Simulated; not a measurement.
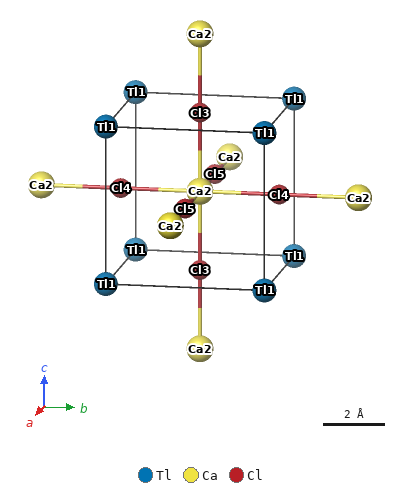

Fig. 1: The structure (ball-and-stick view of the cell of the calculation, seen slightly off an axis; bonded neighbours outside the cell are drawn too; atoms are numbered from 1 in the order of the input). An atom can appear more than once, as a periodic image.

## Run report: CaTlCl3, band-structure calculation

- system: CaTlCl3 (Pm-3m, 5 atoms in the cell)
- method: DFT, r2SCAN+rVV10, plane waves, PAW, no spin polarisation

The structure was built on a prototype by a generator; it need not be a known phase. The geometry comes from this level: r2scan-rvv10. Figures and captions count atoms from 1; the log counts them from 0 in places.

### Log
```
scf.n_extra_bands = 5 over 22 filled bands (N_el = 44.0): the run solves 27 bands
Engine: dft, x86_64-unknown-linux-gnu
Pseudopotentials: kind: paw
Pseudopotential: Tl, paw, valence charge 13, recommended cutoff 500 eV (meta_gga), Tl.paw
Pseudopotential: Ca, paw, valence charge 10, recommended cutoff 500 eV (meta_gga), Ca.paw
Pseudopotential: Cl, paw, valence charge 7, recommended cutoff 500 eV (meta_gga), Cl.paw
Functional definition: r2SCAN+rVV10
  parameter k0 = 0.174
  parameter k1 = 0.065
  parameter a1 = 4.9479
  exchange = r2scan_x(k0 = k0, k1 = k1, a1 = a1)
  correlation = r2scan_c + rvv10(11.95, 0.0093)
Crystal: 5 atoms, lattice volume = 148.415 Å³
Basis set: ecut = 500 eV, 3791 PW (Γ), exchange–correlation on 180×180×180 points (64 copies of the dense FFT grid, shifted against one another)
Bands: 27, of which v1, the nominal top of the filled ones, is band 22 counted from 1 (21 counted from 0)
Symmetry: 48 space group operations
Space group: Pm-3m (ITA 221), of the structure as read, at distance tolerance 5.3e-5 Å
k-points: 20 of 216
Non-local potential: Tl, projectors of the file, l = 0: 2, l = 1: 2, l = 2: 2, l = 3: 1
Non-local potential: Ca, projectors of the file, l = 0: 3, l = 1: 2, l = 2: 2
Non-local potential: Cl, projectors of the file, l = 0: 2, l = 1: 2, l = 2: 2
PAW form: soft (Blöchl's): semilocal exchange-correlation on the pseudo side does not see the compensation charge
rVV10 density: all electrons in the spheres
PAW frozen core: Tl, regenerated for the run's functional (the file was generated under x = pbe(κ = 0.804, μ = 0.2195149727645171), c = pbe(β = 0.06672455060314922))
PAW frozen core: Ca, regenerated for the run's functional (the file was generated under x = pbe(κ = 0.804, μ = 0.2195149727645171), c = pbe(β = 0.06672455060314922))
PAW frozen core: Cl, regenerated for the run's functional (the file was generated under x = pbe(κ = 0.804, μ = 0.2195149727645171), c = pbe(β = 0.06672455060314922))
PAW one-centre angular grid: Tl, 590 points (default); XC on 160 Gauss nodes
PAW one-centre angular grid: Ca, 302 points (default); XC on 160 Gauss nodes
PAW one-centre angular grid: Cl, 302 points (default); XC on 160 Gauss nodes
Initial density: superposition of atomic densities (neutral atoms: chi_scale 0, normalization atom), corrected by the library's trained network
Initial wavefunctions: pseudopotential atomic-orbital guess
Functional: x = r2scan, c = r2scan + rvv10(b = 11.95, C = 0.0093); τ floored in thin density (d = 2e-4 eV/Å³)
SCF iter   1: F=—  HF=-16535.267289 eV  |F-HF|=—  |Δ(HF+E_count)|=         —  Δρ=5.38e-3  dr2=2.82e-2  dr2_τ=9.54e-3  ethr=1.77e-3  ⟨swp⟩=9.7  Hψ=2904  notcnv=0
preconditioner: auto → Resta (q_TF=auto, 2.228 Å⁻¹)  ε∞=3.0  [insulator: Δε(μ)=4.414 eV  Ē_g=13.852 eV  σ=0.030 eV  W_gap=1.00  n_scr=26 (ndim 8)  ℏωp=19.8 eV  f_vac=0.031  D(μ)=0.00/eV (n_scr^D=0)  ε∞_Penn≈3.0]
SCF iter   2: F=—  HF=-16535.313918 eV  |F-HF|=—  |Δ(HF+E_count)|=   4.66e-2  Δρ=2.30e-3  dr2=4.54e-3  dr2_τ=3.99e-4  ethr=6.41e-5  ⟨swp⟩=3.0  Hψ=1271  notcnv=0  defer=19
SCF iter   3: F=—  HF=-16535.312939 eV  |F-HF|=—  |Δ(HF+E_count)|=   9.80e-4  Δρ=5.03e-4  dr2=2.74e-4  dr2_τ=2.39e-5  ethr=1.03e-5  ⟨swp⟩=2.0  Hψ=1020  notcnv=0  defer=19
SCF iter   4: F=—  HF=-16535.312917 eV  |F-HF|=—  |Δ(HF+E_count)|=   2.19e-5  Δρ=6.43e-5  dr2=9.67e-6  dr2_τ=1.30e-6  ethr=6.24e-7  ⟨swp⟩=2.2  Hψ=762  notcnv=0  defer=19
SCF iter   5: F=—  HF=-16535.312833 eV  |F-HF|=—  |Δ(HF+E_count)|=   8.35e-5  Δρ=2.07e-5  dr2=5.11e-7  dr2_τ=6.12e-8  ethr=2.20e-8  ⟨swp⟩=2.2  Hψ=967  notcnv=0  defer=19
SCF iter   6: F=-16535.312834 eV  HF=-16535.312834 eV  |F-HF|=7.45e-9  |Δ(HF+E_count)|=   4.28e-7  Δρ=4.55e-6  dr2=2.53e-8  dr2_τ=4.40e-9  ethr=2.27e-10  ⟨swp⟩=10.2  Hψ=2649  notcnv=0
SCF 1 converged in 6 iterations: F = -16535.312834 eV  dr2 = 2.53e-8
  greatest PAW one-centre occupation: 0.995 electrons in one spin orbital (limit 2), on the Ca atom at site 1 (counted from 0), in its partial waves of l = 0
NSCF: frozen V_eff on 4 k-points
SCF converged after 6 iterations
Free energy (F): -16535.312834 eV
Harris-Foulkes:  -16535.312834 eV  (|F-HF|=7.45e-9)
Internal energy: -16535.312834 eV  (E = F + TS)
E sigma→0 (E₀):  -16535.312834 eV
Fermi energy:    4.194551 eV
--- Per-component energies (eV) ---
  E_band       = -309.522192
  E_kinetic    = 1093.092296
  E_local      = -2704.869196  (includes V_loc(G=0)·N_el)
  E_nonlocal   = 466.134212
  E_hartree    = 934.579966
  E_xc         = -663.246931
  E_vxc        = -755.817796  (∫ρ·V_xc dr)
  E_paw        = -13052.611318  (= ΣΔE_a)
  E_vpaw       = -322.593184  (= ΣTr[D̂ρ^β])
  E_aug_tail   = 0.000089  (compensation charges beyond the density's cutoff)
  E_vtau       = 45.373277  (kinetic-family band-sum trace: ∫τ·v_τ [+ j·A + Jᵃ·Aᵃ] dr)
  E_ewald      = -2608.801828
  E_core_change = 0.409875  (= ΣΔE_core)
  E_smearing   = -0.000000  (= −TS)
  E_closure    = -0.000000  (closes the sum)
  Σ components = -16535.312834   (vs F -16535.312834, Δ=0.00e0)
--- Forces (eV/Å), atoms counted from 1 ---
  atom   1  Tl    -0.00000000     0.00000000     0.00000000
  atom   2  Ca     0.00000000     0.00000000    -0.00000000
  atom   3  Cl     0.00000000    -0.00000000     0.00000000
  atom   4  Cl     0.00000000    -0.00000000     0.00000000
  atom   5  Cl     0.00000000     0.00000000    -0.00000000
  max |Σ_I F_I| component: 5.11e-29 eV/Å
--- Stress (GPa, compression-positive) ---
       -0.000344      -0.000000       0.000000
        0.000000      -0.000344       0.000000
        0.000000       0.000000      -0.000344
  P = ⅓ Tr σ = -0.0003 GPa (-0.003 kbar)
--- Band table (eV; the first three rows and the last of 20) ---
  k-point 0: bands = ["-37.3108", "-17.5194", "-17.5194", "-17.5194", "-11.6253", "-11.2013", "-11.2013", "-7.5485", "-7.5485", "-7.5451", "-7.5451", "-7.5451", "-1.0511", "0.1260", "0.1260", "0.1260", "1.3625", "1.3625", "1.3625", "1.5922", "1.5922", "1.5922", "8.2699", "8.2699", "8.2699", "8.4913", "8.4913"]
  k-point 1: bands = ["-37.3107", "-17.5340", "-17.5193", "-17.5193", "-11.5854", "-11.1996", "-11.1873", "-7.5504", "-7.5469", "-7.5464", "-7.5464", "-7.5451", "-1.1899", "0.1834", "0.1834", "0.2059", "1.2998", "1.2998", "1.3331", "1.4964", "1.5605", "1.5605", "7.7303", "8.1507", "8.1507", "8.2927", "8.7418"]
  k-point 2: bands = ["-37.3106", "-17.5627", "-17.5190", "-17.5190", "-11.5116", "-11.1962", "-11.1522", "-7.5543", "-7.5489", "-7.5489", "-7.5449", "-7.5437", "-1.3909", "0.1217", "0.3361", "0.3361", "1.0883", "1.0883", "1.2759", "1.5363", "1.5523", "1.5523", "6.7742", "7.9132", "7.9132", "8.3400", "9.3495"]
  k-point 19: bands = ["-37.3099", "-17.5753", "-17.5753", "-17.5753", "-11.1171", "-11.1171", "-11.1171", "-7.5416", "-7.5416", "-7.5378", "-7.5378", "-7.5378", "-0.9546", "-0.8176", "-0.0569", "-0.0569", "-0.0569", "0.4709", "0.4709", "1.9469", "1.9469", "1.9469", "8.1623", "8.1623", "8.1623", "10.4469", "10.4469"]
```

### File bands.tsv
```
# k_distance	band_0	band_1	band_2	band_3	band_4	band_5	band_6	band_7	band_8	band_9	band_10	band_11	band_12	band_13	band_14	band_15	band_16	band_17	band_18	band_19	band_20	band_21	band_22	band_23	band_24	band_25	band_26
# fermi_ev = 4.194551
# lock_threshold_ev = 1e-6
# [0, 0, 0] at k_distance = 0.000000
# [0, 0.5, 0] at k_distance = 0.593367
# [0.5, 0.5, 0] at k_distance = 1.186734
# [0.5, 0.5, 0.5] at k_distance = 1.780101
# levels_relative_to = fermi_ev
# free_energy_ev = -16535.312834
# largest_residual_norms_ev = 2.233e-4 2.934e-4 3.288e-4 3.325e-4 5.880e-4 7.031e-4 7.984e-4 4.778e-4 5.970e-4 4.729e-4 4.635e-4 5.051e-4 1.281e-3 1.497e-3 1.395e-3 1.425e-3 1.972e-3 2.011e-3 6.043e-4 1.313e-3 1.462e-3 1.635e-3 8.495e-4 4.070e-4 1.123e-3 2.071e-3 1.071e-3
0.000000	-41.505367	-21.713970	-21.713970	-21.713970	-15.819838	-15.395811	-15.395811	-11.743012	-11.743012	-11.739692	-11.739692	-11.739692	-5.245680	-4.068588	-4.068588	-4.068588	-2.832083	-2.832083	-2.832083	-2.602312	-2.602312	-2.602312	4.075354	4.075354	4.075354	4.296736	4.296736
0.593367	-41.505040	-21.771361	-21.713362	-21.713362	-15.673101	-15.389116	-15.324731	-11.750861	-11.744736	-11.744736	-11.739420	-11.736645	-5.663053	-4.196308	-3.734275	-3.734275	-3.268183	-3.268183	-2.946487	-2.635132	-2.635132	-2.548827	2.190068	3.607147	3.607147	4.169999	5.536064
1.186734	-41.504709	-21.770583	-21.770583	-21.712749	-15.532891	-15.313972	-15.313972	-11.746119	-11.744463	-11.744463	-11.736948	-11.733126	-5.779821	-4.606557	-3.731554	-3.407870	-3.315518	-3.315518	-3.162678	-3.162678	-3.136617	-2.245345	3.086161	3.146628	3.146628	5.350622	5.350622
1.780101	-41.504431	-21.769864	-21.769864	-21.769864	-15.311620	-15.311620	-15.311620	-11.736186	-11.736186	-11.732330	-11.732330	-11.732330	-5.149127	-5.012140	-4.251477	-4.251477	-4.251477	-3.723631	-3.723631	-2.247611	-2.247611	-2.247611	3.967709	3.967709	3.967709	6.252368	6.252368
```

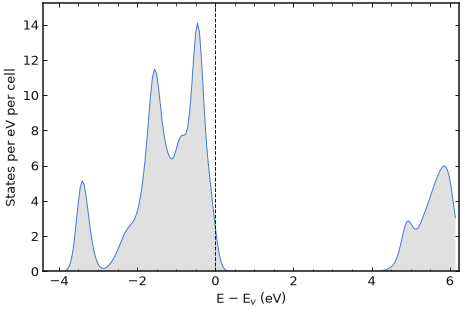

Fig. 2: Density of states (the curve is built from the levels of the k mesh with Gaussians 0.3 eV wide, which also blur the band edges), with energies from the valence-band top. There is a gap of 4.44 eV on the k-point mesh. Small ripples come from the finite k-point mesh.

This output came from the following input.

### Input file
```yaml
crystal:
  lattice:
    - [5.2945175256, 0.0, 0.0]
    - [0.0, 5.2945175256, 0.0]
    - [0.0, 0.0, 5.2945175256]
  atoms:
    - { symbol: Tl, position: [0.0, 0.0, 0.0] }
    - { symbol: Ca, position: [0.5, 0.5, 0.5] }
    - { symbol: Cl, position: [0.5, 0.5, 0.0] }
    - { symbol: Cl, position: [0.5, 0.0, 0.5] }
    - { symbol: Cl, position: [0.0, 0.5, 0.5] }
kpoints:
  mp_grid: { grid: [6, 6, 6] }
  band_path:
    path: [[0.0, 0.0, 0.0], [0.0, 0.5, 0.0], [0.5, 0.5, 0.0], [0.5, 0.5, 0.5]]
    npoints: 1
hamiltonian:
  xc: r2scan
  dispersion: rvv10
scf:
  occupations: { method: fermi_dirac, width: 0.03 }
  n_extra_bands: 5
output:
  forces: true
  stress: true
  eigenvalues: true
```

Launch command:
```bash
dft run input.yaml --threads 2 --pin off --max-ram 2211MiB --backend cpu --events-out ev --progress --plain --runs-dir out
```

### Key numbers

| quantity | value |
| --- | --- |
| outcome | converged |
| space group (tolerance 0.01 Å) | Pm-3m (221) |
| electrons treated | 44 |
| free energy | −16535.3128 eV |
| Fermi energy | 4.195 eV |
| gap on the k-point mesh | 4.44 eV |
| pressure | 0.00 GPa |
| largest force (length of the vector) | under 0.001 eV/Å |
| hardware | 2 threads of Intel Xeon (Sapphire Rapids), 32 GiB of memory available, shared host |
| wall time | 8.3 s (CPU time 16 s) |
| peak memory | 0.89 GiB |

Spin–orbit coupling is left out, which matters for Tl.
